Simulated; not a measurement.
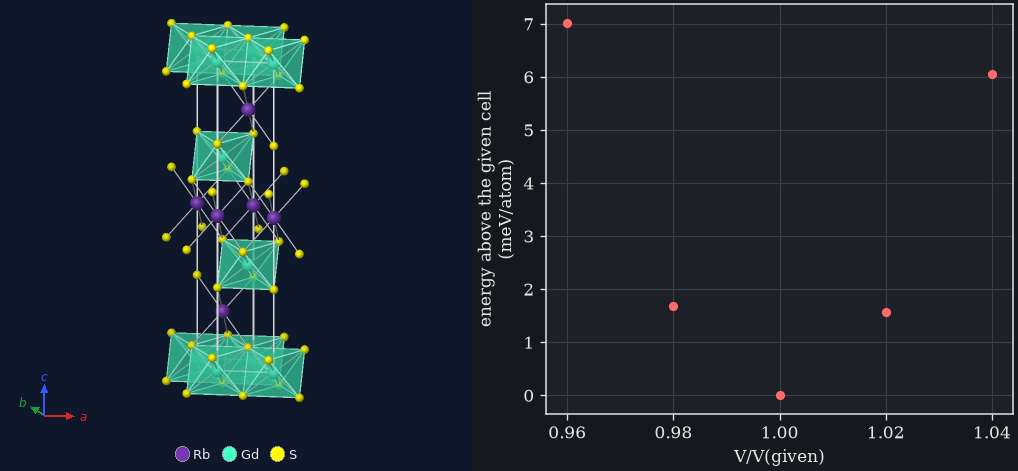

**Figure.** Energy above the given cell against V/V(given) for RbGdS₂, space group R-3m (No. 166) (cell built by us, not taken from a database). The conventional cell is drawn beside the plot.

V(given) is 27.63 Å³/atom.

The energy above the given cell is 7.02 meV/atom at V/V(given) 0.96 and 6.06 meV/atom at 1.04; the lowest computed point is at V/V(given) 1.00 (0.00 meV/atom). The bulk modulus is 47.2 GPa. The bulk modulus pressure slope is 4.62. The gap on the k mesh is 2.29 eV.

How it was computed, with an electronic-structure code: plane-wave density functional theory, PAW datasets, Gaussian smearing 0.05 eV: equation of state, the given zero-pressure cell scaled in volume with shape and atoms relaxed (as far as symmetry leaves them free). Level: r2SCAN with rVV10, collinear spin. Hubbard U_eff: Gd 4 eV. The state reached is ferromagnetic.

- exact exchange fraction: 0
- fraction rule: fixed
- exchange screening: 0 1/Å
- wave cutoff: 500 eV
- k mesh: 6×6×6

Cell as given: a = 7.974 Å, b = 7.974 Å, c = 7.974 Å, α = 29.75°, β = 29.75°, γ = 29.75°; 4 atoms.

Note: no spin-orbit coupling, which matters for these elements; state of the open shells carried from another run.

One of the inputs:
```
crystal:
  lattice:
    - [2.0467049994, 1.1816656823, 7.6168209747]
    - [-2.0467049994, 1.1816656823, 7.6168209747]
    - [0.0, -2.3633313648, 7.6168209747]
  atoms:
    - { symbol: Rb, position: [0.5, 0.5, 0.5] }
    - { symbol: Gd, position: [0.0, 0.0, 0.0], spin: 7.71 }
    - { symbol: S, position: [0.2681975332, 0.2681975332, 0.2681975332] }
    - { symbol: S, position: [0.7318024668, 0.7318024668, 0.7318024668] }
basis:
  ecutwfc: 500
  ecutrho_ratio: 4
kpoints:
  mp_grid: { grid: [6, 6, 6] }
hamiltonian:
  xc: r2scan
  dispersion: rvv10
  hubbard:
    sites:
      - { species: Gd, l: f, u_eff: 4.0, starting_ns: start.occupation_matrices }
    ns_hold: { iters: 6 }
scf:
  occupations: { method: gaussian, width: 0.05 }
  lower_state_search: "off"
output:
  forces: true
  stress: true
  eigenvalues: true
  populations: true
magnetization:
  spin_polarized: true
relax:
  f_tol: 0.01
  max_steps: 40
  cell: { stress_tol: 0.1, fix: [volume] }
```

Launched with:
```bash
dft run input.yaml --threads 4 --pin off --max-ram 6144MiB --backend cpu --events-out ev --progress --plain --runs-dir out
```

Run times: 5 of the runs behind this (inputs of 4 atoms) took 48 to 51 s of wall time each (median 51 s), on 4 threads of AMD EPYC 7B13 (Zen 3). The hosts were shared with other jobs. The program was a development build.
